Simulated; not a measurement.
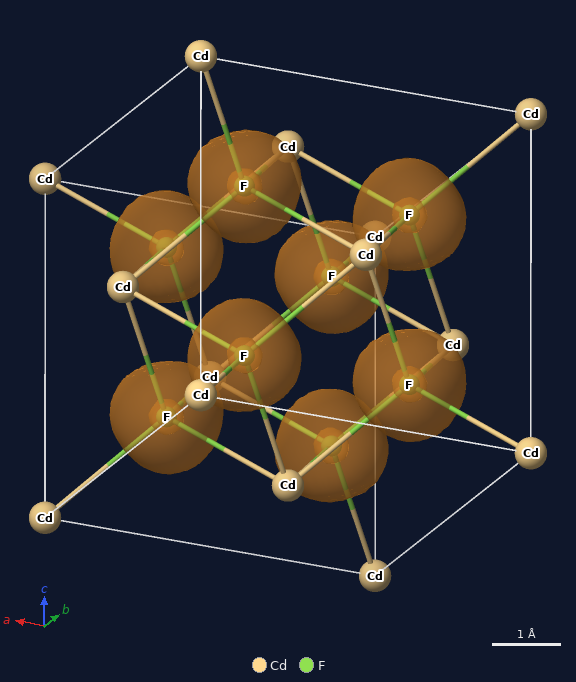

The picture shows: CdF₂. Isosurface of the electron localisation function at 0.65 (orange), seen at an oblique angle. Core shells and regions of very low density are left out. Sticks mark near contacts.

Space group Fm-3m (the run itself found R-3m); a structure generated by program, which may or may not match a known phase; computed pressure about −3 GPa in this cell.

The calculation used DFT r2SCAN, scalar-relativistic, plane waves, PAW.

In a PAW calculation such maps are meaningful between the atoms, not at the nuclei.

Input

```
crystal:
  lattice:
    - [1.9247055084, 1.1112292434, 3.1448134107]
    - [-1.9247055084, 1.1112292434, 3.1448134107]
    - [0.0, -2.2224584868, 3.1448134107]
  atoms:
    - { symbol: Cd, position: [0.0, 0.0, 0.0] }
    - { symbol: F, position: [0.7500104912, 0.7500104912, 0.7500104912] }
    - { symbol: F, position: [0.2499895088, 0.2499895088, 0.2499895088] }
basis:
  ecutwfc: 500
kpoints:
  mp_grid: { grid: [9, 9, 9] }
  band_path:
    path:
      - [[0.0, 0.0, 0.0], [0.5, 0.5, 0.5], [0.75009444, 0.24990556, 0.5]]
      - [[0.5, -0.24990556, 0.24990556], [0.5, 0.0, 0.0], [0.0, 0.0, 0.0], [0.37495278, -0.37495278, 0.0]]
      - [[0.62504722, 0.0, 0.37495278], [0.5, 0.0, 0.5], [0.0, 0.0, 0.0]]
    npoints: 14
hamiltonian:
  xc: r2scan
scf:
  occupations: { method: gaussian, width: 0.02 }
  n_extra_bands: 7
output:
  forces: true
  stress: true
  eigenvalues: true
  populations: true
  dos: { projected: true, de: 0.02, nscf_kmesh: { grid: [14, 14, 14] } }
  bader: true
  write_density: true
  write_potential: true
  elf: true
  volumetric_format: npy
```

Run with:

```sh
dft run input.yaml --threads 1 --pin off --max-ram 2048MiB --backend cpu --events-out ev --progress --plain --runs-dir out
```

Below, planes, directions and counts refer to the conventional cell (a = 5.44 Å, b = 5.44 Å, c = 5.44 Å, α = 89.98°, β = 89.98°, γ = 89.98°).

Describe the localisation domains.

The surface consists of eight regions wrapped around F (the valence shell of each), counted in one cell of 12 atoms. Regions shared between cells count once. Along the contacts the grid gives the following. Cd–F (2.36 Å): the ELF is about 0.05 at the midpoint (no localised pair shows between them).

What Bader charges does the calculation give?

Electrons move from Cd towards F. Bader charges: Cd +1.54 and F −0.77 e.

Run time: the r2SCAN single point behind this (3 atoms in its input) took 38 s of wall time on one thread of Arm Neoverse V2, with a peak memory of 0.51 GiB. The host was shared, so the time is rough. The program was a development build.
